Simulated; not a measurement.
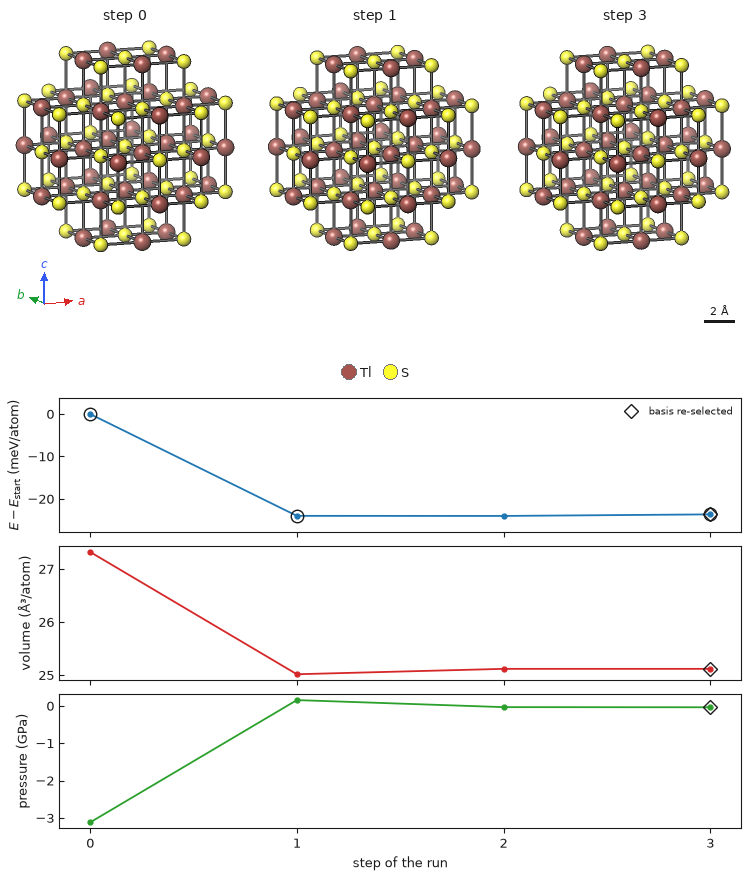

Frames of a relaxation of a crystal of TlS (a generated structure, set up in Fm-3m), marked on the history of the run. Style: ball-and-stick. Shown: the conventional cell (4 times the calculation's cell), slightly off an axis. Lengths and directions refer to the drawn axes.

Computed with DFT PBE, scalar-relativistic, plane waves, PAW.

The input:
```yaml
crystal:
  lattice:
    - [0.0, 3.01186409, 3.01186409]
    - [3.01186409, 0.0, 3.01186409]
    - [3.01186409, 3.01186409, 0.0]
  atoms:
    - { symbol: Tl, position: [0.0, 0.0, 0.0] }
    - { symbol: S, position: [0.5, 0.5, 0.5] }
basis:
  ecutwfc: 420
kpoints:
  mp_grid: { grid: [16, 16, 16] }
hamiltonian:
  xc: pbe
scf:
  occupations: { method: gaussian, width: 0.1 }
output:
  forces: true
  stress: true
  eigenvalues: true
  write_density: true
  write_potential: true
  elf: true
  volumetric_format: npy
relax:
  adjacent_minimum: "off"
  f_tol: 0.01
  max_steps: 80
  cell: { stress_tol: 0.05 }
```

Launched with:
```bash
dft run input.yaml --threads 1 --pin off --max-ram 2048MiB --backend cpu --events-out ev --progress --plain --runs-dir out
```

> Describe the path.

The atoms keep their places relative to the cell (all moves are under 0.005 Å). Cell: a = b = c 6.024 → 5.857 Å (−2.8 %). Volume −8.1 %. Among the contacts that change: Tl1–S2 3.012 → 2.929 Å. The space group stays Fm-3m (No. 225). The energy falls by 23.6 meV per atom in 2 accepted moves (3 points after the start). All forces vanish by symmetry, so only the cell relaxes. Pressure: −3.12 GPa at the start and −0.04 GPa at the end. The SCF was repeated once at an unchanged geometry on a basis and grid sized afresh for the cell, which shifted the energy by 0.4 meV per atom at most. Energy changes below include the shifts from bases selected anew. From step 0 to 1: volume −8.4 %, energy −24.0 meV per atom. From step 1 to 3: volume +0.4 %, energy +0.3 meV per atom.

The PBE cell relaxation behind this (2 atoms in its input) needed 15 s of wall time on one thread of Intel Xeon Platinum 8559C (Emerald Rapids), with a peak memory of 0.47 GiB. The host was shared, so the time is rough. The program was a development build.
